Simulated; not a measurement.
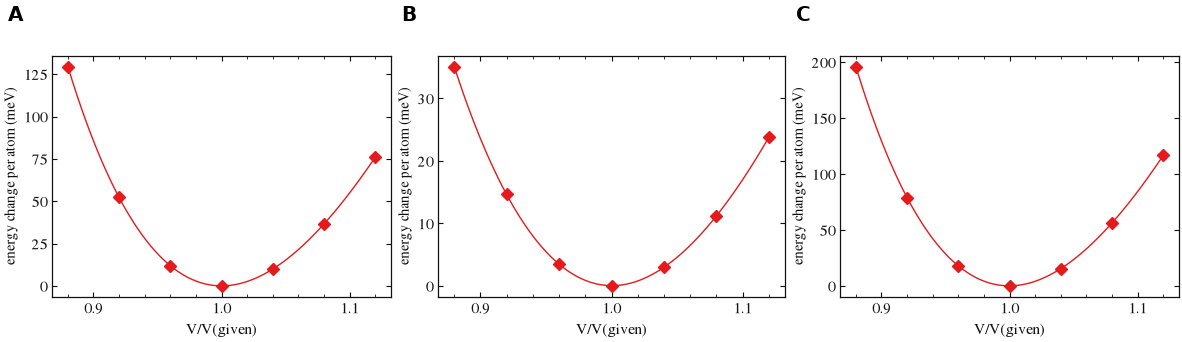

Each panel shows the energy change per atom against V/V(given) for one of these solids: Pd, Im-3m (No. 229), 16.4 Å³/atom; Pt, Fm-3m (No. 225), 16.6 Å³/atom; Yb, Fm-3m (No. 225), 37.2 Å³/atom.

Computed with an electronic-structure code: plane-wave DFT, scalar-relativistic PAW made under PBE with cores redone for the functional, no dispersion; the given relaxed cell is scaled uniformly, energy at zero smearing counts from the unscaled cell, pressure at the given Fermi-Dirac smearing is positive in compression. Level: BLYP, spin-polarised. The state reached is without moments.

> Match the panels to the solids.

A is Pd (energy change per atom from 0 meV to 130 meV, V0 16.45 Å³/atom, B0 132 GPa); B is Yb (energy change per atom from 0.00 meV to 35.10 meV, V0 37.26 Å³/atom, B0 17.1 GPa); C is Pt (energy change per atom from 0 meV to 196 meV, V0 16.62 Å³/atom, B0 199 GPa).

Timing: 21 timed runs behind this (BLYP equation of state) took 3 to 9.6 s of wall time each (median 7.1 s), on 2 to 4 threads (processor not recorded). The program was a development build.
